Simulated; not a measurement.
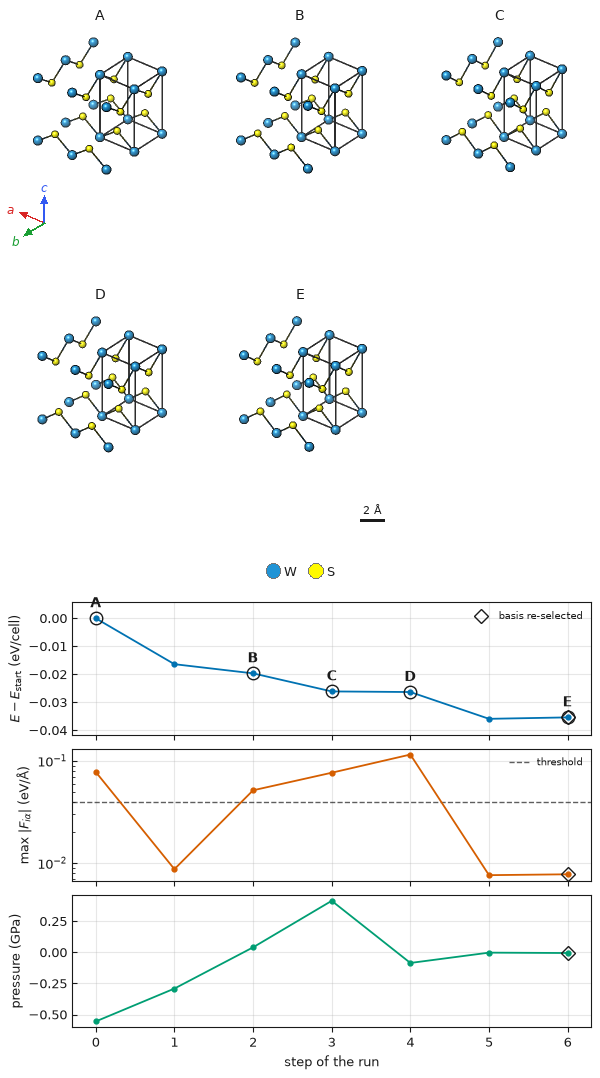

Frames of a relaxation of a crystal of WS2 (a generated structure, set up in P-4m2) (coarse preliminary run), marked on the history of the run. Style: ball-and-stick. Shown: the cell of the calculation, repeated 2 × 2 × 1 with one cell outlined, from a free direction.

Level of theory: DFT PBE, scalar-relativistic, plane waves, PAW. (plane-wave cutoff 420 eV; k-point mesh 6 × 6 × 4; occupations gaussian; smearing width 0.1 eV; collinear spin; cell and atoms relaxed; force threshold 0.04 eV/Å; at most 70 steps)

Describe the path.

Answer. The largest moves relative to the cell, 0.082 Å, are those of S atoms. W stays in place. The volume changes by −7.5 %, with a = b 3.693 → 3.508 Å (−5.0 %), c 6.125 → 6.280 Å (+2.5 %). Among the angles between lasting bonds that change: W–S–W 108.5° → 101.1°, S–W–S 108.5° → 101.1°, S–W–S 109.9° → 113.8°. The space group stays P-4m2 (No. 115). The energy falls by 35.4 meV per cell of the calculation in 5 accepted moves (6 points after the start). Largest force component: 0.078 eV/Å at the start, 0.0078 eV/Å at the end. The pressure goes from −0.55 to −0.01 GPa. The SCF was repeated once at an unchanged geometry on a basis and grid sized afresh for the cell, which shifted the energy by 0.5 meV per cell of the calculation at most. The program noted that the starting moments weren't kept. The run may lie on a higher electronic state than the lowest, so the end point isn't shown to be the ground-state structure. The run took 85 s on 1 thread of Arm Neoverse V2, with other jobs on the host, peak memory 0.4 GiB. Energy changes below include the shifts from bases selected anew. From step 0 to 2: S atoms move most (0.05 Å), volume −4.3 %, energy −19.7 meV per cell of the calculation. From step 2 to 3: S atoms move most (0.06 Å), volume −6.1 %, energy −6.4 meV per cell of the calculation. From step 3 to 4: S atoms move most (0.05 Å), volume +5.1 %, energy −0.2 meV per cell of the calculation. From step 4 to 6: S atoms move most (0.02 Å), volume −2.1 %, energy −9.1 meV per cell of the calculation.

```csv
step,"E − E(0), meV/atom","largest force component, eV/Å","pressure, GPa","volume, Å³/atom",note
0,0.00,0.0779,-0.55,27.847,
1,-5.46,0.0087,-0.29,26.980,
2,-6.55,0.0516,0.04,26.656,
3,-8.70,0.0766,0.41,25.033,
4,-8.78,0.1154,-0.09,26.318,
5,-11.97,0.0076,0.00,25.761,
6,-11.80,0.0078,-0.01,25.761,"same geometry, new basis"
```
